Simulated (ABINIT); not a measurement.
**Effective mass calculation of GaN (part 3 of 3)**

The same run, continued: GaN (P6₃mc, 4 atoms in the cell); Kohn-Sham DFT of a periodic cell, PBE, PseudoDojo NC SR PBE v0.4.1 standard, no spin polarisation (ABINIT 10.8.3); cutoff 1142.88 eV, 8×8×5 k-mesh, fixed occupations. The structure was built on a prototype by a generator; it need not be a known phase.

Geometry of the input (Å; fractional positions):
```
3.1890  0.0000  0.0000
-1.5945  2.7618  0.0000
0.0000  0.0000  5.1850
Ga 0.3333  0.6667  0.0000
Ga 0.6667  0.3333  0.5000
N  0.3333  0.6667  0.3770
N  0.6667  0.3333  0.8770
```

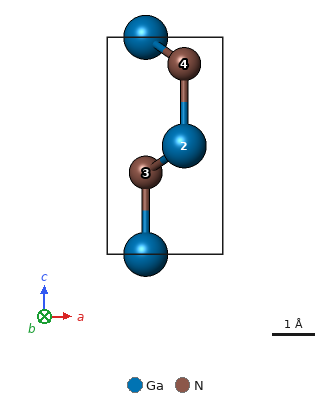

**Figure 1.** The structure (ball-and-stick view of the cell of the calculation, along the b axis; atoms are numbered from 1 in the order of the input).

The program's output, continued:
```
 K-point ( 0.000, 0.000, 0.000) | band =    18
 Transport equivalent effective mass tensor:
             -2.2360628204              0.0000000001             -0.0000000002
              0.0000000001             -2.2360628198             -0.0000000000
             -0.0000000002             -0.0000000000             -2.0932068367
 Transport equivalent effective mass tensor eigenvalues:
             -2.2360628204             -2.2360628198             -2.0932068367
 Angular average effective mass 1/(<1/m>)=  -2.1863257809
 Angular average effective mass for Frohlich model (<m**0.5>)**2=  -2.1869683655
 Effective masses along directions: (cart. coord. / red. coord. -> eff. mass)
    1:   1.000000  0.000000  0.000000 /   0.894427 -0.447214  0.000000 ->  -2.2360628206
    2:   0.000000  1.000000  0.000000 /   0.000000  1.000000  0.000000 ->  -2.2360628201
    3:   0.000000  0.000000  1.000000 /   0.000000  0.000000  1.000000 ->  -2.0932068368
    4:   0.707107  0.707107  0.000000 /   0.939071  0.343724  0.000000 ->  -2.2360628140
    5:   0.577350  0.577350  0.577350 /   0.514513  0.188325  0.836547 ->  -2.1863257789

 Angular average effective mass for Frohlich model, averaged over degenerate bands.
 Value of     (<<m**0.5>>)**2 =     1.039453E+00
 Absolute Value of <<m**0.5>> =     1.019536E+00

 K-point ( 0.000, 0.000, 0.000) | band =    19
 Effective mass tensor:
              0.1775081845             -0.0000000000              0.0000000000
             -0.0000000000              0.1775081846             -0.0000000000
              0.0000000000             -0.0000000000              0.1605152473
 Effective mass tensor eigenvalues:
              0.1605152473              0.1775081845              0.1775081846
 Angular average effective mass 1/(<1/m>)=   0.1714577304
 Angular average effective mass for Frohlich model (<m**0.5>)**2=   0.1715755000
 Effective masses along directions: (cart. coord. / red. coord. -> eff. mass)
    1:   1.000000  0.000000  0.000000 /   0.894427 -0.447214  0.000000 ->   0.1775081845
    2:   0.000000  1.000000  0.000000 /   0.000000  1.000000  0.000000 ->   0.1775081846
    3:   0.000000  0.000000  1.000000 /   0.000000  0.000000  1.000000 ->   0.1605152473
    4:   0.707107  0.707107  0.000000 /   0.939071  0.343724  0.000000 ->   0.1775081845
    5:   0.577350  0.577350  0.577350 /   0.514513  0.188325  0.836547 ->   0.1714577304

 END OF EFFECTIVE MASSES SECTION

================================================================================

 ---- first-order wavefunction calculations are completed ----

 Total localisation tensor (bohr^2) in cartesian coordinates
  WARNING : still subject to testing - especially symmetries.
      direction              matrix element
   alpha     beta       real part   imaginary part
     1        1       5.1487395922    0.0000000000
     1        2      -1.7835757128    0.0000000000
     1        3       0.0000000000    0.0000000000
     2        1      -1.7835757128    0.0000000000
     2        2       3.0892437538   -0.0000000000
     2        3       0.0000000000    0.0000000000
     3        1       0.0000000000    0.0000000000
     3        2       0.0000000000    0.0000000000
     3        3       2.6908745937    0.0000000000

 respfn : d/dk was computed, but no 2DTE, so no DDB output.

== END DATASET(S) ==============================================================
================================================================================

 -outvars: echo values of variables after computation  --------
            acell      6.0263366114E+00  6.0263366114E+00  9.7982299562E+00 Bohr
           etotal1    -1.7376013948E+02
           etotal3    -3.5736162600E+01
            fcart1    -7.1490071578E-28  4.1274812069E-28  2.8936821946E-05
                       7.1490071578E-28 -4.1274812069E-28  2.8936821946E-05
                      -0.0000000000E+00 -0.0000000000E+00 -2.8936821946E-05
                      -0.0000000000E+00 -0.0000000000E+00 -2.8936821946E-05
            rprim      1.0000000000E+00  0.0000000000E+00  0.0000000000E+00
                      -5.0000000000E-01  8.6602540380E-01  0.0000000000E+00
                       0.0000000000E+00  0.0000000000E+00  1.0000000000E+00
           strten1    -1.8463156448E-04 -1.8463156529E-04 -2.0224373894E-04
                       0.0000000000E+00  0.0000000000E+00  0.0000000000E+00
           xangst      9.7659572482E-17  1.8411700072E+00  0.0000000000E+00
                       1.5944999989E+00  9.2058500361E-01  2.5924999982E+00
                       9.7659572482E-17  1.8411700072E+00  1.9547449987E+00
                       1.5944999989E+00  9.2058500361E-01  4.5472449969E+00
             xred      3.3333333333E-01  6.6666666667E-01  0.0000000000E+00
                       6.6666666667E-01  3.3333333333E-01  5.0000000000E-01
                       3.3333333333E-01  6.6666666667E-01  3.7700000000E-01
                       6.6666666667E-01  3.3333333333E-01  8.7700000000E-01
 Calculation completed.
```

Key numbers:

| quantity | value |
| --- | --- |
| outcome | converged |
| space group (tolerance 0.01 Å) | P6₃mc (186) |
| electrons treated | 36 |
| free energy | −4728.2543 eV |
| Fermi energy of the self-consistent step | 5.361 eV |
| pressure | 5.60 GPa |
| largest force (length of the vector) | 0.001 eV/Å |
| hardware | 1 thread of AMD EPYC 7571, 176 GiB of memory available, shared host |
| wall time | 5.5 min |
| peak memory | 0.23 GiB |

The cell is under a pressure of 5.6 GPa at this level, so it is not at its volume of zero pressure.
